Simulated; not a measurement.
# Calculations on Al49O72

## 1. Relaxation

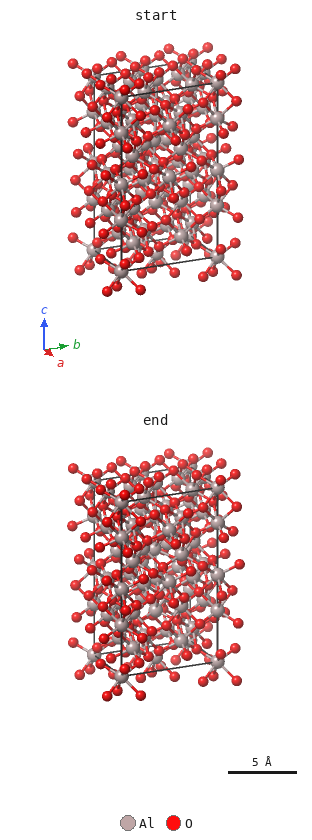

The structure of a defect cell of composition Al49O72 (cell charge +1) before (top) and after (bottom) a relaxation, at one scale.

The picture is a ball-and-stick view of the cell of the calculation (origin shifted), seen slightly off an axis.

Computed with an electronic-structure code, DFT, PBEsol, PAW, plane waves. (plane-wave cutoff 420 eV; k-point mesh 1 × 1 × 1; mesh shifted by (0.25, 0.25, 0.25); no spin polarisation; atoms relaxed in a fixed cell; force threshold 0.03 eV/Å; at most 80 steps)

Question: What changed between the two?

Answer: The energy falls by 7.626 eV per cell of the calculation in 13 geometry steps. Largest force component: 15 eV/Å at the start, 0.014 eV/Å at the end. An Al atom moves most: 0.51 Å along [1 1 −3]. Largest moves by element: Al 0.51 Å, O 0.34 Å. The cell stays as it was. Some distances before and after: Al–O 1.882 → 2.485 Å, Al–Al 1.841 → 2.423 Å, Al–O 1.881 → 2.366 Å, Al–O 1.964 → 2.194 Å. Near contacts open: Al–O (1.88 → 2.47 Å), Al–O (1.88 → 2.49 Å). Among the angles between lasting bonds that change: Al–O–Al 58.7° → 77.8°, Al–O–Al 138.6° → 120.2°, Al–O–Al 58.9° → 76.5°.

Limits of the set-up: the cell is charged, on a uniform background, and energies carry no finite-size correction.

## 2. Relaxation

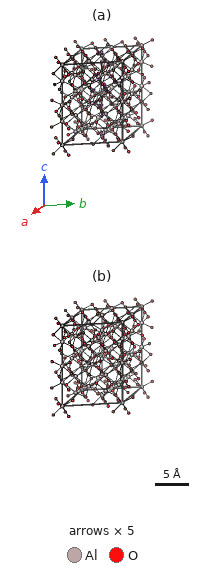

The structure of a defect cell of composition Al₄₉O₇₂ (cell charge +3) before (top) and after (bottom) a relaxation, at one scale. The purple arrows give the displacements, magnified 5 times.

A ball-and-stick model of the cell of the calculation (origin shifted), seen slightly off an axis.

These are results of an electronic-structure code, DFT, PBEsol, PAW, plane waves, not measurements. Set-up: plane-wave cutoff 420 eV; k-point mesh 1 × 1 × 1; mesh shifted by (0.25, 0.25, 0.25); no spin polarisation; atoms relaxed in a fixed cell; force threshold 0.03 eV/Å; at most 80 steps.

Describe what moved and what it gained.

The energy falls by 11.388 eV per cell of the calculation in 4 geometry steps. The largest force component goes from 19 to 0.0034 eV/Å. The largest moves, 0.40 Å, are those of Al atoms. Largest moves by element: Al 0.40 Å, O 0.19 Å. The cell stays as it was. Near-neighbour distances that change, for instance: Al–Al 1.841 → 2.317 Å, Al–O 2.159 → 1.865 Å, Al–Al 2.025 → 2.317 Å, Al–O 2.129 → 1.864 Å. Bond angles that change, for instance: Al–O–Al 58.7° → 74.2°, Al–O–Al 59.9° → 74.2°, O–Al–O 93.2° → 81.1°.

Limits of the set-up: the cell is charged, on a uniform background, and energies carry no finite-size correction.

## 3. Defect

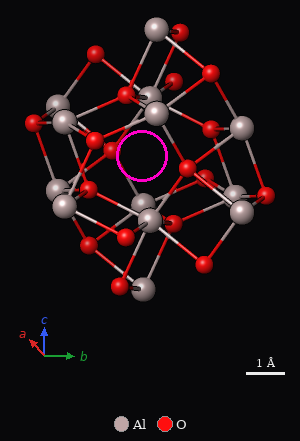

Perfect Al2O3. A ball-and-stick model of the atoms within 3.8 Å of one point, seen from a free direction.

Level of theory: DFT, PBEsol, PAW, plane waves. Set-up: plane-wave cutoff 420 eV; k-point mesh 1 × 1 × 1; mesh shifted by (0.25, 0.25, 0.25); no spin polarisation. Fermi-Dirac smearing of 0.01 eV. A uniform background neutralises the charged cell. The axes drawn are those of the host's conventional cell.

An extra aluminium atom is put between the host's atoms (an interstitial) at the ringed place, in charge state +1. The supercell has 120 sites, and the atoms are relaxed at the host's cell.

### How do the neighbours respond?

The Al atom starts at a place that has, in the undisturbed host, about 6 O at 1.85 to 2.13 Å, 2 Al at 1.85 to 2.03 Å around it and ends with 6 O at 1.92 to 2.28 Å, 1 Al at 2.18 Å. Of the host's atoms, an aluminium atom moves furthest from its site, by 0.50 Å. The Al atom itself moves about 0.39 Å from where it was put, the exact value depending on how a shift of the host is counted.

The relaxed defect, seen from the same direction:

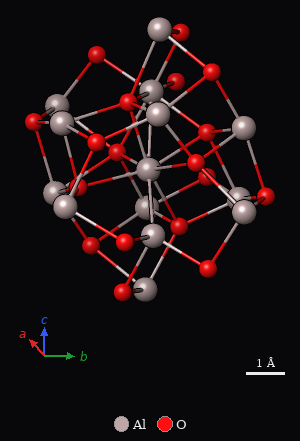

Limits of the set-up: the cell is charged, on a uniform background, and energies carry no finite-size correction.

## 4. Defect

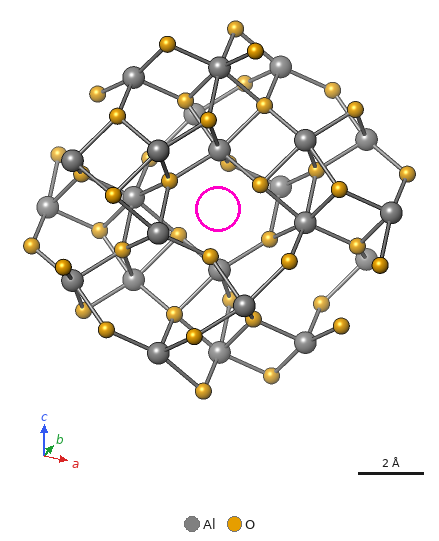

Perfect Al$_{2}$O$_{3}$. The picture is a ball-and-stick view of the atoms within 6.0 Å of one point, in a slice 5.0 Å thick across the line of sight, seen slightly off an axis.

These are results of DFT, PBEsol, PAW, plane waves, not measurements. (plane-wave cutoff 420 eV; k-point mesh 1 × 1 × 1; mesh shifted by (0.25, 0.25, 0.25); no spin polarisation) Fermi-Dirac smearing of 0.01 eV. A uniform background neutralises the charged cell. The axes drawn are those of the host's conventional cell.

An extra aluminium atom is put between the host's atoms (an interstitial) at the ringed place, in charge state +3. The supercell has 120 sites, and the atoms are relaxed at the host's cell.

Question: How do the neighbours respond?

Answer: The Al atom starts at a place that has, in the undisturbed host, about 6 O at 1.85 to 2.13 Å, 2 Al at 1.85 to 2.03 Å around it and ends with 6 O at 1.86 Å. Of the host's atoms, an aluminium atom moves furthest from its site, by 0.39 Å. The Al atom itself moves about 0.23 Å from where it was put, the exact value depending on how a shift of the host is counted.

The relaxed defect, seen from the same direction:

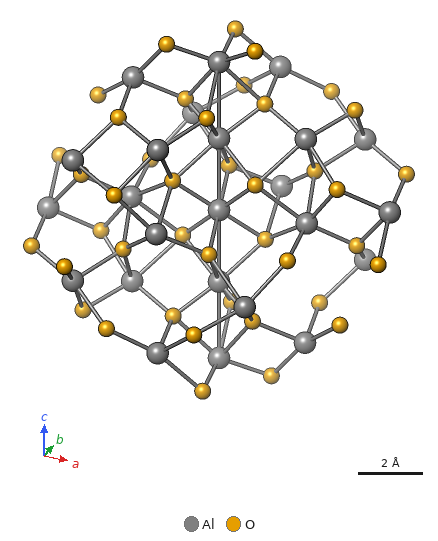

Limits of the set-up: the cell is charged, on a uniform background, and energies carry no finite-size correction.

Cost: of two timed runs behind this (PBEsol relaxation; inputs of 121 atoms), the shorter needed 88 s of wall time and the longer 4.7 min, on 7 threads of Arm Neoverse V2. Launch command: `dft run in.yaml --threads 7 --pin off --max-ram 26600MiB --runs-dir r --events-out ev --progress --plain`. The machines were shared, and the program was a development build.
